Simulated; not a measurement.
**Band-structure calculation, with input and output: GaAs (part 2 of 2)**

Continued. System: GaAs (P6₃mc, 4 atoms in the cell). Method: DFT, HSE06, plane waves, PAW, no spin polarisation; cutoff 420 eV, 6×6×4 k-mesh, fixed occupations. The structure was built on a prototype by a generator. The geometry comes from this level: r2SCAN.

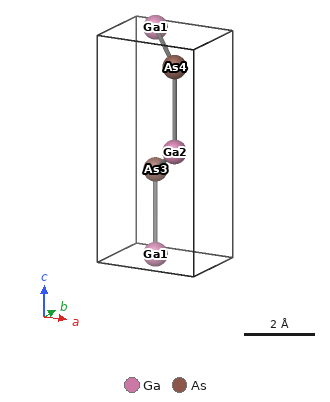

Figure 1. The input geometry (ball-and-stick view of the cell of the calculation, seen slightly off an axis; atoms are numbered from 1 in the order of the input). An atom can appear more than once, as a periodic image.

File bands.tsv, continued
```
0.000000	-38.658733	-38.658405	-38.654453	-38.654453	-38.654016	-38.654016	-38.644173	-38.644173	-38.643670	-38.643670	-17.585386	-17.535120	-17.531540	-17.531540	-17.519633	-17.519633	-17.461509	-17.461509	-17.451405	-17.451405	-14.027312	-12.138353	-7.305195	-1.361666	-1.361666	-0.195414	0.000000	0.000000	1.354110	1.431677	4.250830	4.250830	4.667039
0.908173	-38.658008	-38.657964	-38.654658	-38.654202	-38.654067	-38.653391	-38.644090	-38.643911	-38.643335	-38.642941	-17.612018	-17.588044	-17.516561	-17.515048	-17.495481	-17.493240	-17.472147	-17.462725	-17.454177	-17.445212	-12.172243	-11.300456	-7.439391	-6.304656	-4.470723	-2.962877	-2.593984	-1.329966	1.947231	3.101924	4.472614	5.347814	6.456884
1.432507	-38.657845	-38.657845	-38.654350	-38.654181	-38.654181	-38.653585	-38.643701	-38.643553	-38.643553	-38.643298	-17.599354	-17.599354	-17.519469	-17.501733	-17.501733	-17.497593	-17.462767	-17.460968	-17.460968	-17.451112	-11.529486	-11.529486	-6.778571	-6.778571	-4.930710	-3.323556	-3.323556	-3.072867	2.803383	5.744864	5.744864	7.377163	7.377163
2.584610	-38.658581	-38.658581	-38.654246	-38.654246	-38.654246	-38.654246	-38.643932	-38.643932	-38.643932	-38.643932	-17.560404	-17.560404	-17.526160	-17.526160	-17.526160	-17.526160	-17.455998	-17.455998	-17.455998	-17.455998	-13.292169	-13.292169	-4.542618	-4.542618	-0.772151	-0.772151	-0.772151	-0.772151	2.220524	2.220524	5.109388	5.109388	5.109388
3.492783	-38.658047	-38.658047	-38.654368	-38.654368	-38.653714	-38.653714	-38.643991	-38.643991	-38.643143	-38.643143	-17.599014	-17.599014	-17.508374	-17.508374	-17.504535	-17.504535	-17.464369	-17.464369	-17.450516	-17.450516	-11.746939	-11.746939	-7.311949	-7.311949	-2.373824	-2.373824	-2.276936	-2.276936	1.948799	1.948799	3.604336	3.604336	7.791275
4.017117	-38.657917	-38.657917	-38.654123	-38.654123	-38.653952	-38.653952	-38.643548	-38.643548	-38.643515	-38.643515	-17.597292	-17.597292	-17.506681	-17.506681	-17.505408	-17.505408	-17.459002	-17.459002	-17.458765	-17.458765	-11.474890	-11.474890	-7.294420	-7.294420	-4.177337	-4.177337	-1.896183	-1.896183	2.785495	2.785495	5.472738	5.472738	7.227852
```

File rho_z.tsv
```
# z_ang	rho[e/angstrom^3]
# format = dft-planar-average/11
# lattice	3.994392423	0.000000000	0.000000000
# lattice	-1.997196211	3.459245311	0.000000000
# lattice	0.000000000	0.000000000	6.584566378
# sites	4
# site	31	0.000000000	2.306163540	0.003877260
# site	31	1.997196211	1.153081770	3.296160449
# site	33	0.000000000	2.306163540	2.465335132
# site	33	1.997196211	1.153081770	5.757618320
0.000000	1.409382e0
0.146324	1.149447e0
0.292647	6.847194e-1
0.438971	3.541379e-1
0.585295	2.016591e-1
0.731618	1.382198e-1
0.877942	1.094321e-1
1.024266	9.785520e-2
1.170590	9.738314e-2
1.316913	1.055048e-1
1.463237	1.219744e-1
1.609561	1.486065e-1
1.755884	1.972626e-1
1.902208	3.032135e-1
2.048532	5.220591e-1
2.194855	8.672940e-1
2.341179	1.217687e0
2.487503	1.360369e0
2.633827	1.215019e0
2.780150	9.555760e-1
2.926474	8.613512e-1
3.072798	1.070638e0
3.219121	1.369176e0
3.365445	1.330487e0
3.511769	9.158259e-1
3.658092	4.933939e-1
3.804416	2.611696e-1
3.950740	1.634831e-1
4.097064	1.210422e-1
4.243387	1.019946e-1
4.389711	9.644538e-2
4.536035	1.004276e-1
4.682358	1.126613e-1
4.828682	1.336817e-1
4.975006	1.686568e-1
5.121329	2.397366e-1
5.267653	3.954490e-1
5.413977	6.826606e-1
5.560300	1.055172e0
5.706624	1.325947e0
5.852948	1.318109e0
5.999272	1.081654e0
6.145595	8.730119e-1
6.291919	9.316362e-1
6.438243	1.236932e0
```

File v_z.tsv
```
# z_ang	v_es[eV]	v_tot[eV]
# format = dft-planar-average/11
# xc	hse06
# density_cutoff_ev	1680
# datasets	Ga=:simpson_from_first_knot:soft:fock:shift=0	As=:simpson_from_first_knot:soft:fock:shift=0
# lattice	3.994392423	0.000000000	0.000000000
# lattice	-1.997196211	3.459245311	0.000000000
# lattice	0.000000000	0.000000000	6.584566378
# sites	4
# site	31	0.000000000	2.306163540	0.003877260
# site	31	1.997196211	1.153081770	3.296160449
# site	33	0.000000000	2.306163540	2.465335132
# site	33	1.997196211	1.153081770	5.757618320
0.000000	2.505016e0	-6.560039e0
0.146324	3.618264e0	-5.026564e0
0.292647	4.613950e0	-3.502598e0
0.438971	5.586993e0	-1.916718e0
0.585295	6.709297e0	-1.436561e-1
0.731618	7.977448e0	1.679285e0
0.877942	9.205367e0	3.243522e0
1.024266	1.006535e1	4.207629e0
1.170590	1.046440e1	4.560744e0
1.316913	1.047842e1	4.517915e0
1.463237	1.002954e1	3.941985e0
1.609561	9.029362e0	2.639863e0
1.755884	7.821460e0	9.817369e-1
1.902208	6.923790e0	-4.281356e-1
2.048532	6.505503e0	-1.381551e0
2.194855	6.351805e0	-2.019939e0
2.341179	6.041723e0	-2.750880e0
2.487503	5.199839e0	-3.933621e0
2.633827	3.924254e0	-5.464671e0
2.780150	2.622660e0	-6.926980e0
2.926474	1.692790e0	-7.885347e0
3.072798	1.454156e0	-8.006896e0
3.219121	2.007550e0	-7.220638e0
3.365445	3.063348e0	-5.806234e0
3.511769	4.134063e0	-4.259096e0
3.658092	5.087869e0	-2.730752e0
3.804416	6.126822e0	-1.050670e0
3.950740	7.330538e0	7.780470e-1
4.097064	8.618200e0	2.517442e0
4.243387	9.695160e0	3.813278e0
4.389711	1.031720e1	4.443800e0
4.536035	1.051879e1	4.587102e0
4.682358	1.032379e1	4.317148e0
4.828682	9.588358e0	3.373792e0
4.975006	8.415255e0	1.812350e0
5.121329	7.312054e0	2.219279e-1
5.267653	6.661785e0	-9.595074e-1
5.413977	6.418278e0	-1.719816e0
5.560300	6.246798e0	-2.343481e0
5.706624	5.694133e0	-3.280166e0
5.852948	4.592260e0	-4.679255e0
5.999272	3.250685e0	-6.232446e0
6.145595	2.088442e0	-7.494437e0
6.291919	1.473169e0	-8.062487e0
6.438243	1.640033e0	-7.718952e0
```

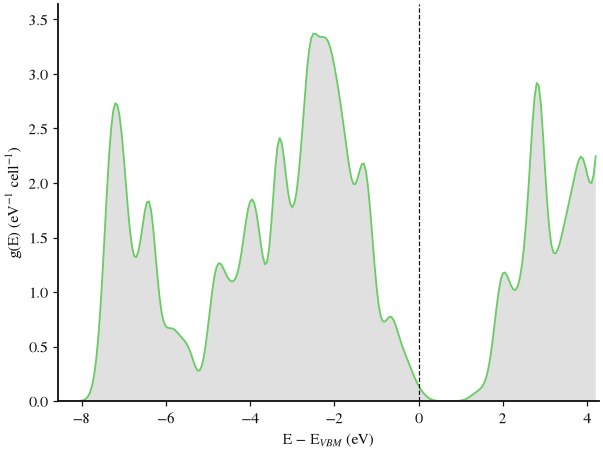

Figure 2. Density of states (the curve is built from the levels of the k mesh with Gaussians 0.4 eV wide, which also blur the band edges), with energies from the valence-band top. There is a gap of 1.35 eV on the k-point mesh. Small ripples come from the finite k-point mesh.

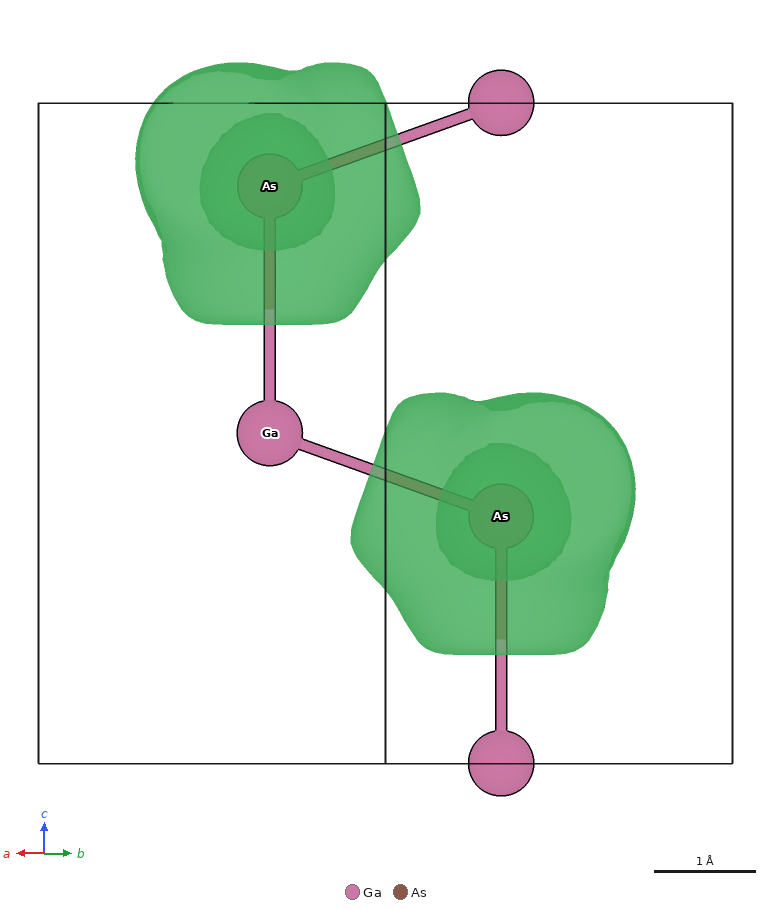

Figure 3. Isosurface of the electron localisation function at 0.55 (green), seen along [110]. Only the valence region is drawn (cores and ρ < 0.01 e/Å³ removed). Sticks mark near contacts. The outline is the cell set on symmetry axes. Values along the shortest contacts: Ga–As (2.45 Å): the ELF peaks at about 0.80 between the atoms (a covalent bond). In a PAW calculation such maps are meaningful between the atoms, not at the nuclei.

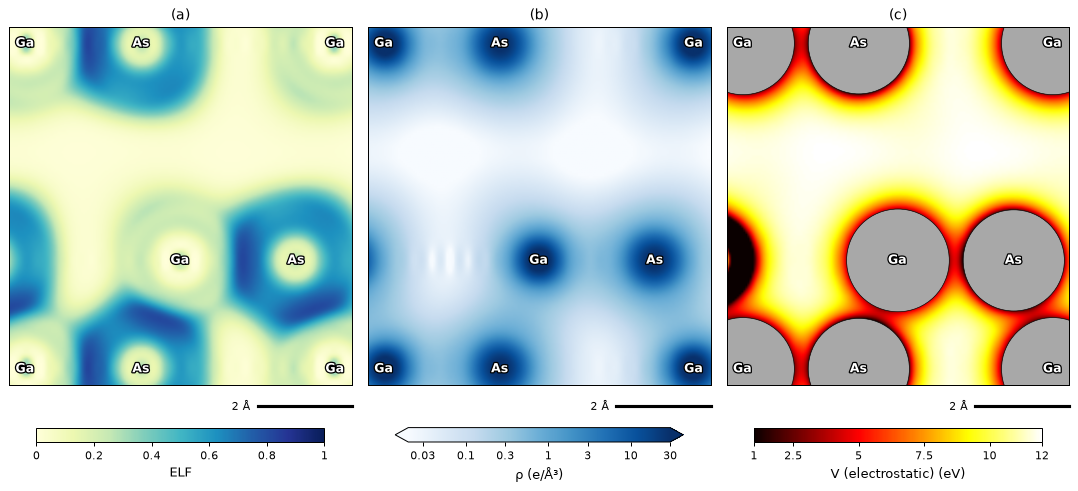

Figure 4. (a) ELF; (b) valence charge density (pseudo); (c) electrostatic potential (local pseudopotential plus Hartree) felt by an electron on the (110) plane of the conventional cell. Grey discs, where drawn, cover atomic cores. Ga–As (2.45 Å): ρ is about 0.51 e/Å³ halfway; the ELF peaks at about 0.80 between the atoms (a shared electron pair). Away from the nuclei the density in this plane falls to 0.005 e/Å³ at its lowest. Outside the cores the potential energy rises away from the atoms and is highest about 2.4 Å from the nearest atoms; outside the discs it spans about 10 eV, and its zero is arbitrary.

The run was set up as follows.

Input
```yaml
crystal:
  lattice:
    - [3.9943924226, 0.0, 0.0]
    - [-1.9971962113, 3.4592453107, 0.0]
    - [0.0, 0.0, 6.5845663776]
  atoms:
    - { symbol: Ga, position: [0.3333333333, 0.6666666667, 0.0005888406] }
    - { symbol: Ga, position: [0.6666666667, 0.3333333333, 0.5005888406] }
    - { symbol: As, position: [0.3333333333, 0.6666666667, 0.3744111594] }
    - { symbol: As, position: [0.6666666667, 0.3333333333, 0.8744111594] }
kpoints:
  mp_grid: { grid: [6, 6, 4] }
  band_path:
    path:
      - [0.0, 0.0, 0.0]
      - [0.5, 0.0, 0.0]
      - [0.3333333333, 0.3333333333, 0.0]
      - [0.0, 0.0, 0.5]
      - [0.5, 0.0, 0.5]
      - [0.3333333333, 0.3333333333, 0.5]
    npoints: 1
hamiltonian:
  xc: hse06
scf:
  occupations: { method: fixed }
  n_extra_bands: 5
output:
  forces: true
  stress: true
  eigenvalues: true
  write_density: true
  write_potential: true
  elf: true
  volumetric_format: npy
```

Launched with:
```bash
dft run input.yaml --threads 2 --pin off --max-ram 2211MiB --backend cpu --events-out ev --progress --plain --runs-dir out
```

Results in brief

```json
{"quantity": "outcome", "value": "converged"}
{"quantity": "space group (tolerance 0.01 Å)", "value": "P6₃mc (186)"}
{"quantity": "electrons treated", "value": "56"}
{"quantity": "free energy", "value": "−17283.1490 eV"}
{"quantity": "Fermi energy", "value": "7.798 eV"}
{"quantity": "gap on the k-point mesh", "value": "1.35 eV"}
{"quantity": "pressure", "value": "0.61 GPa"}
{"quantity": "largest force (length of the vector)", "value": "0.010 eV/Å"}
{"quantity": "hardware", "value": "2 threads of Arm Neoverse V1, 24 GiB of memory available, shared host"}
{"quantity": "wall time", "value": "3.3 min (CPU time 6.4 min)"}
{"quantity": "peak memory", "value": "1.9 GiB"}
```

Warnings of the run: the exchange loop's threshold is looser than advised for the stress; the SCF threshold is looser than advised for the printed stress.
